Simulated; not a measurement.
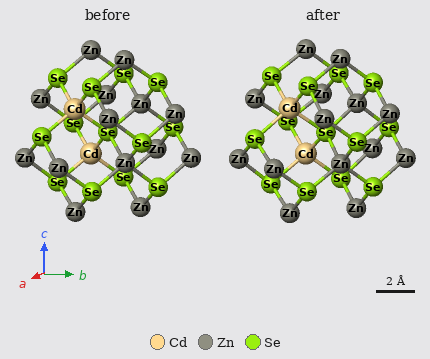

The structure of a crystal of Cd$_{2}$Zn$_{30}$Se$_{32}$ (a generated structure, set up in P1) before (left) and after (right) a relaxation, at one scale.

The picture is a ball-and-stick view of the atoms within 5.0 Å of the atom that moves most (axes of the cell of the calculation (origin shifted)), seen slightly off an axis.

Level of theory: DFT, PBEsol, PAW, plane waves. Settings: plane-wave cutoff 420 eV; k-point mesh 1 × 1 × 1; mesh shifted by (0.25, 0.25, 0.25); no spin polarisation; cell relaxed at fixed shape; force threshold 0.03 eV/Å; at most 80 steps.

### Summarise the run.

The largest move is that of a Se atom, 0.18 Å roughly along [0 3 −1]. By element the largest moves are Se 0.18 Å, Zn 0.10 Å, Cd 0.07 Å. The cell doesn't change. Near-neighbour distances that change, for instance: Cd–Se 2.426 → 2.601 Å, Cd–Se 2.451 → 2.600 Å, Cd–Se 2.474 → 2.588 Å, Cd–Se 2.503 → 2.585 Å. Bond angles that change, for instance: Zn–Se–Zn 108.6° → 115.3°, Cd–Se–Cd 109.2° → 103.8°, Se–Cd–Se 110.3° → 106.3°. Within 0.06 Å the space group is P1 at the start and Cmm2 at the end; at a tighter tolerance it can be lower. Over 5 geometry steps the energy falls by 16.4 meV per atom. Largest force component: 1.8 eV/Å at the start, 0.025 eV/Å at the end. The pressure goes from 0.37 to 0.00 GPa.

Cost: the run behind this (64 atoms in its input) took 6.2 s of wall time on one NVIDIA GB200 GPU, with 8 threads of Arm Neoverse V2. The command was `dft run in.yaml --threads 8 --pin off --max-ram 118750MiB --runs-dir r --events-out ev --progress --plain --backend cuda --devices 0, --max-vram 170GiB`. The host was shared, and the program was a development build.
